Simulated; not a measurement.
# Single-point calculation of Si₁₂₈ (part 2 of 2)

Continued. System: Si₁₂₈ (Fd-3m, 128 atoms in the cell). Method: DFT, HSE06, PAW, plane waves; cutoff 420 eV, 1×1×1 k-mesh, Fermi–Dirac smearing of 0.01 eV. The structure was built on a prototype by a generator.

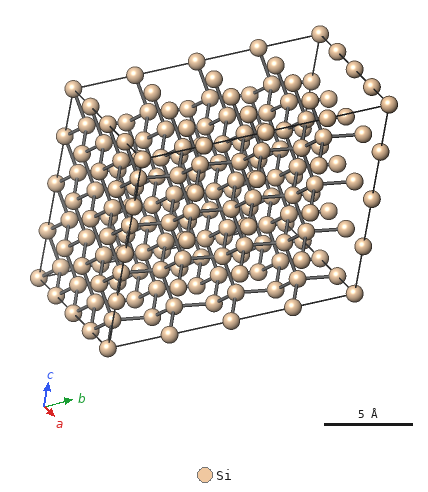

The input geometry (ball-and-stick view of the cell of the calculation, seen slightly off an axis).

**Output, continued**
```
--- Forces (eV/Å), atoms counted from 1 ---
  atom   1  Si     0.00000000    -0.00000000    -0.00000000
  atom   2  Si    -0.00000000     0.00000000    -0.00000000
  atom   3  Si    -0.00000000    -0.00000000    -0.00000000
  atom   4  Si     0.00000000     0.00000000    -0.00000000
  atom   5  Si     0.00000000    -0.00000000    -0.00000000
  atom   6  Si    -0.00000000    -0.00000000    -0.00000000
  atom   7  Si    -0.00000000     0.00000000    -0.00000000
  atom   8  Si     0.00000000     0.00000000    -0.00000000
  atom   9  Si    -0.00000000    -0.00000000    -0.00000000
  atom  10  Si     0.00000000     0.00000000    -0.00000000
  atom  11  Si     0.00000000    -0.00000000    -0.00000000
  atom  12  Si    -0.00000000    -0.00000000    -0.00000000
  atom  13  Si    -0.00000000     0.00000000    -0.00000000
  atom  14  Si     0.00000000     0.00000000    -0.00000000
  atom  15  Si    -0.00000000    -0.00000000    -0.00000000
  atom  16  Si    -0.00000000     0.00000000    -0.00000000
  atom  17  Si    -0.00000000    -0.00000000     0.00000000
  atom  18  Si     0.00000000    -0.00000000     0.00000000
  atom  19  Si    -0.00000000    -0.00000000     0.00000000
  atom  20  Si    -0.00000000     0.00000000     0.00000000
  atom  21  Si    -0.00000000     0.00000000     0.00000000
  atom  22  Si    -0.00000000    -0.00000000     0.00000000
  atom  23  Si    -0.00000000    -0.00000000     0.00000000
  atom  24  Si    -0.00000000    -0.00000000     0.00000000
  atom  25  Si    -0.00000000    -0.00000000     0.00000000
  atom  26  Si    -0.00000000    -0.00000000     0.00000000
  atom  27  Si     0.00000000     0.00000000     0.00000000
  atom  28  Si    -0.00000000    -0.00000000     0.00000000
  atom  29  Si    -0.00000000    -0.00000000     0.00000000
  atom  30  Si     0.00000000     0.00000000     0.00000000
  atom  31  Si     0.00000000     0.00000000     0.00000000
  atom  32  Si    -0.00000000     0.00000000     0.00000000
  atom  33  Si     0.00000000    -0.00000000    -0.00000000
  atom  34  Si     0.00000000    -0.00000000    -0.00000000
  atom  35  Si    -0.00000000     0.00000000    -0.00000000
  atom  36  Si     0.00000000    -0.00000000    -0.00000000
  atom  37  Si    -0.00000000    -0.00000000    -0.00000000
  atom  38  Si     0.00000000     0.00000000    -0.00000000
  atom  39  Si     0.00000000     0.00000000    -0.00000000
  atom  40  Si     0.00000000    -0.00000000    -0.00000000
  atom  41  Si    -0.00000000    -0.00000000    -0.00000000
  atom  42  Si     0.00000000    -0.00000000    -0.00000000
  atom  43  Si    -0.00000000     0.00000000    -0.00000000
  atom  44  Si     0.00000000     0.00000000    -0.00000000
  atom  45  Si    -0.00000000    -0.00000000    -0.00000000
  atom  46  Si    -0.00000000     0.00000000    -0.00000000
  atom  47  Si    -0.00000000    -0.00000000    -0.00000000
  atom  48  Si     0.00000000     0.00000000    -0.00000000
  atom  49  Si    -0.00000000    -0.00000000     0.00000000
  atom  50  Si    -0.00000000     0.00000000     0.00000000
  atom  51  Si    -0.00000000    -0.00000000     0.00000000
  atom  52  Si     0.00000000     0.00000000     0.00000000
  atom  53  Si    -0.00000000    -0.00000000     0.00000000
  atom  54  Si    -0.00000000    -0.00000000     0.00000000
  atom  55  Si    -0.00000000    -0.00000000     0.00000000
  atom  56  Si     0.00000000     0.00000000     0.00000000
  atom  57  Si    -0.00000000    -0.00000000     0.00000000
  atom  58  Si    -0.00000000    -0.00000000    -0.00000000
  atom  59  Si    -0.00000000    -0.00000000     0.00000000
  atom  60  Si    -0.00000000    -0.00000000     0.00000000
  atom  61  Si    -0.00000000    -0.00000000     0.00000000
  atom  62  Si    -0.00000000     0.00000000     0.00000000
  atom  63  Si    -0.00000000    -0.00000000     0.00000000
  atom  64  Si    -0.00000000     0.00000000     0.00000000
  atom  65  Si    -0.00000000    -0.00000000    -0.00000000
  atom  66  Si     0.00000000    -0.00000000    -0.00000000
  atom  67  Si     0.00000000     0.00000000    -0.00000000
  atom  68  Si     0.00000000     0.00000000    -0.00000000
  atom  69  Si     0.00000000    -0.00000000    -0.00000000
  atom  70  Si     0.00000000     0.00000000    -0.00000000
  atom  71  Si     0.00000000    -0.00000000    -0.00000000
  atom  72  Si    -0.00000000    -0.00000000    -0.00000000
  atom  73  Si    -0.00000000    -0.00000000    -0.00000000
  atom  74  Si     0.00000000     0.00000000    -0.00000000
  atom  75  Si     0.00000000    -0.00000000    -0.00000000
  atom  76  Si    -0.00000000    -0.00000000    -0.00000000
  atom  77  Si    -0.00000000     0.00000000    -0.00000000
  atom  78  Si     0.00000000    -0.00000000    -0.00000000
  atom  79  Si    -0.00000000     0.00000000    -0.00000000
  atom  80  Si     0.00000000    -0.00000000    -0.00000000
  atom  81  Si    -0.00000000    -0.00000000     0.00000000
  atom  82  Si     0.00000000    -0.00000000     0.00000000
  atom  83  Si    -0.00000000     0.00000000     0.00000000
  atom  84  Si    -0.00000000    -0.00000000     0.00000000
  atom  85  Si    -0.00000000    -0.00000000     0.00000000
  atom  86  Si    -0.00000000    -0.00000000     0.00000000
  atom  87  Si    -0.00000000     0.00000000    -0.00000000
  atom  88  Si    -0.00000000    -0.00000000     0.00000000
  atom  89  Si     0.00000000     0.00000000     0.00000000
  atom  90  Si    -0.00000000    -0.00000000     0.00000000
  atom  91  Si    -0.00000000     0.00000000     0.00000000
  atom  92  Si     0.00000000    -0.00000000     0.00000000
  atom  93  Si    -0.00000000    -0.00000000     0.00000000
  atom  94  Si     0.00000000    -0.00000000     0.00000000
  atom  95  Si    -0.00000000    -0.00000000     0.00000000
  atom  96  Si    -0.00000000     0.00000000     0.00000000
  atom  97  Si    -0.00000000     0.00000000    -0.00000000
  atom  98  Si     0.00000000    -0.00000000    -0.00000000
  atom  99  Si    -0.00000000    -0.00000000    -0.00000000
  atom 100  Si     0.00000000    -0.00000000    -0.00000000
  atom 101  Si     0.00000000    -0.00000000    -0.00000000
  atom 102  Si     0.00000000     0.00000000    -0.00000000
  atom 103  Si    -0.00000000    -0.00000000    -0.00000000
  atom 104  Si     0.00000000     0.00000000    -0.00000000
  atom 105  Si     0.00000000    -0.00000000    -0.00000000
  atom 106  Si    -0.00000000    -0.00000000    -0.00000000
  atom 107  Si     0.00000000    -0.00000000    -0.00000000
  atom 108  Si    -0.00000000     0.00000000    -0.00000000
  atom 109  Si    -0.00000000     0.00000000    -0.00000000
  atom 110  Si     0.00000000    -0.00000000    -0.00000000
  atom 111  Si    -0.00000000     0.00000000    -0.00000000
  atom 112  Si    -0.00000000     0.00000000    -0.00000000
  atom 113  Si     0.00000000     0.00000000     0.00000000
  atom 114  Si     0.00000000     0.00000000     0.00000000
  atom 115  Si    -0.00000000    -0.00000000     0.00000000
  atom 116  Si     0.00000000    -0.00000000     0.00000000
  atom 117  Si     0.00000000     0.00000000     0.00000000
  atom 118  Si    -0.00000000    -0.00000000     0.00000000
  atom 119  Si    -0.00000000    -0.00000000     0.00000000
  atom 120  Si    -0.00000000     0.00000000     0.00000000
  atom 121  Si    -0.00000000    -0.00000000     0.00000000
  atom 122  Si    -0.00000000    -0.00000000     0.00000000
  atom 123  Si     0.00000000    -0.00000000     0.00000000
  atom 124  Si    -0.00000000    -0.00000000     0.00000000
  atom 125  Si    -0.00000000    -0.00000000     0.00000000
  atom 126  Si    -0.00000000     0.00000000     0.00000000
  atom 127  Si    -0.00000000    -0.00000000     0.00000000
  atom 128  Si    -0.00000000    -0.00000000     0.00000000
  max |Σ_I F_I| component: 9.38e-23 eV/Å
--- Band table (eV) ---
  k-point 0: bands = ["-7.3627", "-6.4768", "-6.4768", "-6.4768", "-6.4768", "-6.4768", "-6.4768", "-6.4768", "-6.4768", "-6.1634", ... 174 levels left out ..., "3.4841", "3.4841", "3.4841", "3.4841", "3.4841", "3.4841", "3.4841", "3.4841", "3.4841", "3.4841", "3.4841", "3.4841", "3.4841", "3.4841", "3.4841", "3.4841", "3.4841", "3.4841", "3.4841", "3.4841", "3.4841", "3.8447", "3.8447", "3.8447", "3.8447", "3.8447", "3.8447", "3.8447", "3.8447",
      "3.8447", "3.8447", "3.8447", "3.8447", "4.4546", "4.4546", "4.4546", "4.4546", "4.4546", "4.4546", "4.4546", "4.4546", "4.4546", "4.4546", "4.4546", "4.4546", "4.5793", "4.5793", "4.5793", "4.5793", "4.5793", "4.5793", "4.5793", "4.5793", "5.0774", "5.0774", "5.0774", "5.0774", "5.0774", "5.0774", "5.0774", "5.0774", "5.0774", "5.0774", "5.0774", "5.0774", "5.0774", "5.0774", "5.0774", "5.0774",
      "5.8876", "5.8876", "5.8876", "7.2026", "7.2026", "7.2026", "7.2026", "7.2026", "7.2026", "7.6590", "7.6590", "7.6590", "7.6590", "7.6590", "7.6590", "8.0732", "8.0732", "8.0732", "8.0732", "8.0732", "8.0732", "8.0732", "8.0732", "8.0732", "8.0732", "8.0732", "8.0732", "8.0732", "8.0732", "8.0732", "8.0732", "8.0732", "8.0732", "8.0732", "8.0732", "8.0732", "8.0732", "8.0732", "8.0732", "8.1654",
      "8.1654", "8.1654", "8.1654", "8.6849", "8.6849", "8.6849", "8.6849", "8.6849", "8.6849", "8.6849", "8.6849", "9.0941", "9.0941", "9.0941", "9.0941", "9.0941", "9.0941", "9.0941", "9.0941", "9.0941", "9.0941", "9.0941", "9.0941", "9.2260", "9.2260", "9.2260", "9.7910", "9.7910", "9.7910", "9.7910", "9.7910", "9.7910", "10.0324", "10.0324", "10.0324", "10.0324", "10.0324", "10.0324", "10.0324", "10.0324",
      "10.2255", "10.2255", "10.2255", "10.2255", "10.2255", "10.2255", "10.2255", "10.2255", "10.2255", "10.2255", "10.2255", "10.2255", "10.2255", "10.2255", "10.2255", "10.2255", "10.2471", "10.9392", "10.9392", "10.9392", "10.9392", "10.9392", "10.9392", "10.9392", "10.9392", "10.9392", "10.9392", "10.9392", "10.9392", "11.1653", "11.1653", "11.1653", "11.1653", "11.1653", "11.1653", "11.1653", "11.1653", "11.1653", "11.1653", "11.1653",
      "11.1653", "11.1653", "11.1653", "11.1653", "11.1653", "11.1653", "11.1653", "11.1653", "11.1653", "11.1653", "11.1653"]
--- Löwdin populations: 128 sites ---
  site symbol       q [e]
     0     Si      3.9616
     1     Si      3.9616
     2     Si      3.9616
     3     Si      3.9616
     4     Si      3.9616
     5     Si      3.9616
     6     Si      3.9616
     7     Si      3.9616
     8     Si      3.9616
     9     Si      3.9616
    10     Si      3.9616
    11     Si      3.9616
    12     Si      3.9616
    13     Si      3.9616
    14     Si      3.9616
    15     Si      3.9616
    16     Si      3.9616
    17     Si      3.9616
    18     Si      3.9616
    19     Si      3.9616
    20     Si      3.9616
    21     Si      3.9616
    22     Si      3.9616
    23     Si      3.9616
    24     Si      3.9616
    25     Si      3.9616
    26     Si      3.9616
    27     Si      3.9616
    28     Si      3.9616
    29     Si      3.9616
    30     Si      3.9616
    31     Si      3.9616
    32     Si      3.9616
    33     Si      3.9616
    34     Si      3.9616
    35     Si      3.9616
    36     Si      3.9616
    37     Si      3.9616
    38     Si      3.9616
    39     Si      3.9616
    40     Si      3.9616
    41     Si      3.9616
    42     Si      3.9616
    43     Si      3.9616
    44     Si      3.9616
    45     Si      3.9616
    46     Si      3.9616
    47     Si      3.9616
    48     Si      3.9616
    49     Si      3.9616
    50     Si      3.9616
    51     Si      3.9616
    52     Si      3.9616
    53     Si      3.9616
    54     Si      3.9616
    55     Si      3.9616
    56     Si      3.9616
    57     Si      3.9616
    58     Si      3.9616
    59     Si      3.9616
    60     Si      3.9616
    61     Si      3.9616
    62     Si      3.9616
    63     Si      3.9616
    64     Si      3.9616
    65     Si      3.9616
    66     Si      3.9616
    67     Si      3.9616
    68     Si      3.9616
    69     Si      3.9616
    70     Si      3.9616
    71     Si      3.9616
    72     Si      3.9616
    73     Si      3.9616
    74     Si      3.9616
    75     Si      3.9616
    76     Si      3.9616
    77     Si      3.9616
    78     Si      3.9616
    79     Si      3.9616
    80     Si      3.9616
    81     Si      3.9616
    82     Si      3.9616
    83     Si      3.9616
    84     Si      3.9616
    85     Si      3.9616
    86     Si      3.9616
    87     Si      3.9616
    88     Si      3.9616
    89     Si      3.9616
    90     Si      3.9616
    91     Si      3.9616
    92     Si      3.9616
    93     Si      3.9616
    94     Si      3.9616
    95     Si      3.9616
    96     Si      3.9616
    97     Si      3.9616
    98     Si      3.9616
    99     Si      3.9616
   100     Si      3.9616
   101     Si      3.9616
   102     Si      3.9616
   103     Si      3.9616
   104     Si      3.9616
   105     Si      3.9616
   106     Si      3.9616
   107     Si      3.9616
   108     Si      3.9616
   109     Si      3.9616
   110     Si      3.9616
   111     Si      3.9616
   112     Si      3.9616
   113     Si      3.9616
   114     Si      3.9616
   115     Si      3.9616
   116     Si      3.9616
   117     Si      3.9616
   118     Si      3.9616
   119     Si      3.9616
   120     Si      3.9616
   121     Si      3.9616
   122     Si      3.9616
   123     Si      3.9616
   124     Si      3.9616
   125     Si      3.9616
   126     Si      3.9616
   127     Si      3.9616
  spilling = 0.009607 (of n_electrons = 512.000000)
```

**Results in brief**

| quantity | value |
| --- | --- |
| outcome | converged |
| space group (tolerance 0.01 Å) | Fd-3m (227) |
| electrons treated | 512 |
| free energy | −81434.6717 eV |
| Fermi energy | 6.542 eV |
| largest force (length of the vector) | under 0.001 eV/Å |
| wall time | 72 s (CPU time 5.8 min) |
| peak memory | 8 GiB |

The k-point mesh may be coarse for a cell of this size, so the results may not be converged.
